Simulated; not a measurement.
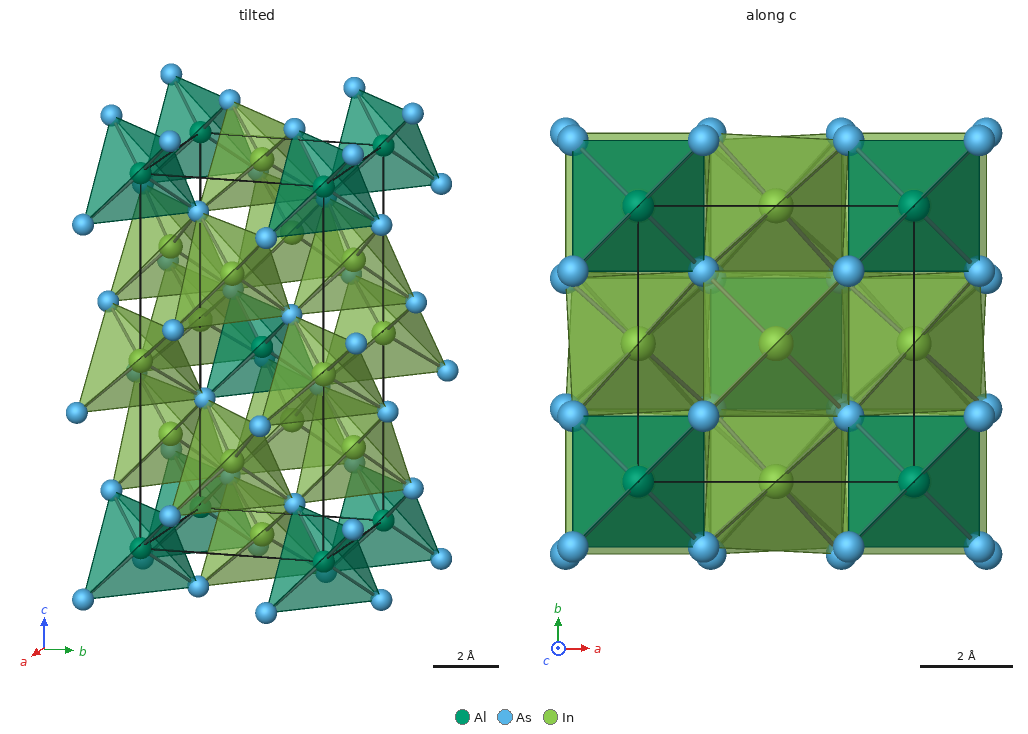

A polyhedral picture of a crystal structure, seen slightly off an axis and along the c axis. The lines enclose the conventional unit cell; boundary atoms appear with their images. Some neighbours outside the box are added.

AlIn3As4, space group I-42m (No. 121), a = 5.997 Å, b = 5.997 Å, c = 11.978 Å, α = 90.00°, β = 90.00°, γ = 90.00°. The initial geometry was a structure type filled with these elements by a generator (whether the compound takes this form wasn't checked). Earlier steps of the study, as a rule a relaxation of our own, may have changed the cell and positions, so they can lie some per cent off the listed ones. The program was used for an electronic-structure calculation on it.

This one geometry was computed with an electronic-structure code (DFT, plane waves, PAW) at five levels of theory: PBE, r2SCAN, PBE0, HSE06 and PBE with spin-orbit coupling. It was relaxed beforehand with r2SCAN.

### Which level gives the highest pressure at this volume, and what does that say about its equilibrium volume?

Highest: PBE (2.0 GPa) and PBE with spin-orbit coupling (1.9 GPa), which points to the largest equilibrium volume. Lowest, with the smallest volume: r2SCAN (0.0 GPa), PBE0 (-0.2 GPa) and HSE06 (0.0 GPa). Levels within 0.5 GPa of each other can't be told apart.

### How does the band gap change with the level of theory?

PBE with spin-orbit coupling: a gap of 0.09 eV, direct; PBE: a gap of 0.20 eV, direct; r2SCAN: a gap of 0.67 eV, direct; HSE06: a gap of 0.94 eV, direct; PBE0: a gap of 1.50 eV, direct.

### Collect the results in a table.

| level | cutoff (eV) | k-mesh of the run's cell | gap (eV) | pressure (GPa) |
| --- | --- | --- | --- | --- |
| PBE | 420 | 6×6×6 | 0.20 | 2.0 |
| r2SCAN | 500 | 6×6×6 | 0.67 | 0.0 |
| PBE0 | 420 | 4×4×4 | 1.50 | -0.2 |
| HSE06 | 420 | 4×4×4 | 0.94 | 0.0 |
| PBE with spin-orbit coupling | 420 | 6×6×6 | 0.09 | 1.9 |

Gaps are taken on the k-mesh, the band path or extra points of each run.

Run times: 5 timed runs behind this (inputs of 8 atoms) took 7.9 s to 2.4 min of wall time each (median 35 s), on 4 threads of AMD EPYC 9R45 (Zen 5). For example: PBE band structure, 7.9 s; r2SCAN single point, 8.8 s; PBE0 single point, 2.3 min; HSE06 single point, 2.4 min. Launch command: `dft run input.yaml --threads 4 --pin off --max-ram 6451MiB --backend cpu --events-out ev --progress --plain --runs-dir out`. Each time covers all that its run computed. The hosts were shared, and the program was a development build.
